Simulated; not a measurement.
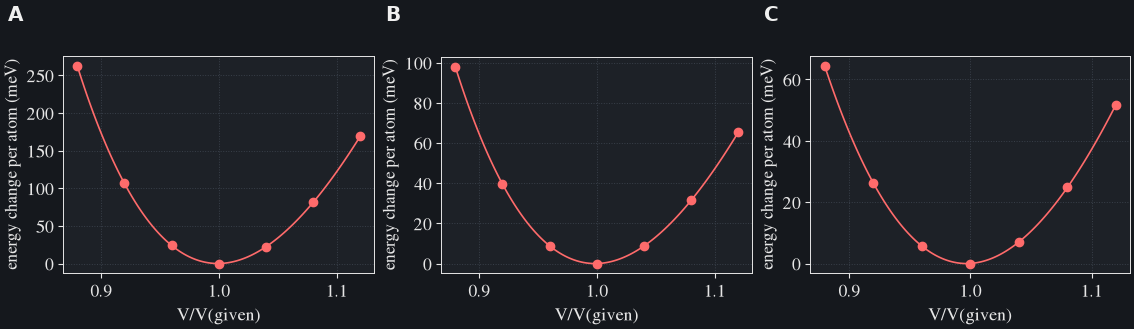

Each panel shows the energy change per atom against V/V(given) for one of these solids: Lu, Im-3m (No. 229), 28.0 Å³/atom; Ru, P6_3/mmc (No. 194), 13.3 Å³/atom; Te, P3_121 (No. 152), 32.2 Å³/atom.

Method: plane-wave DFT, scalar-relativistic PAW made under PBE with cores redone for the functional, no dispersion; the given relaxed cell is scaled uniformly, energy at zero smearing counts from the unscaled cell, pressure at the given Fermi-Dirac smearing is positive in compression. Level: PBEsol, no spin polarisation.

Q: Match the panels to the solids.

A: A is Ru (energy change per atom from 0 meV to 263 meV, V0 13.32 Å³/atom, B0 347 GPa); B is Te (energy change per atom from 0.00 meV to 98.06 meV, V0 32.15 Å³/atom, B0 54.6 GPa); C is Lu (energy change per atom from 0.00 meV to 64.45 meV, V0 27.88 Å³/atom, B0 45.7 GPa).

For Te, limits of the calculation: bonds stretch with the cell, so the curve is stiffer than the relaxed crystal.

Run times: 21 timed runs behind this (PBEsol equation of state) took 1.2 to 3.5 s of wall time each (median 1.5 s), on 2 to 4 threads (processor not recorded). The program was a development build.
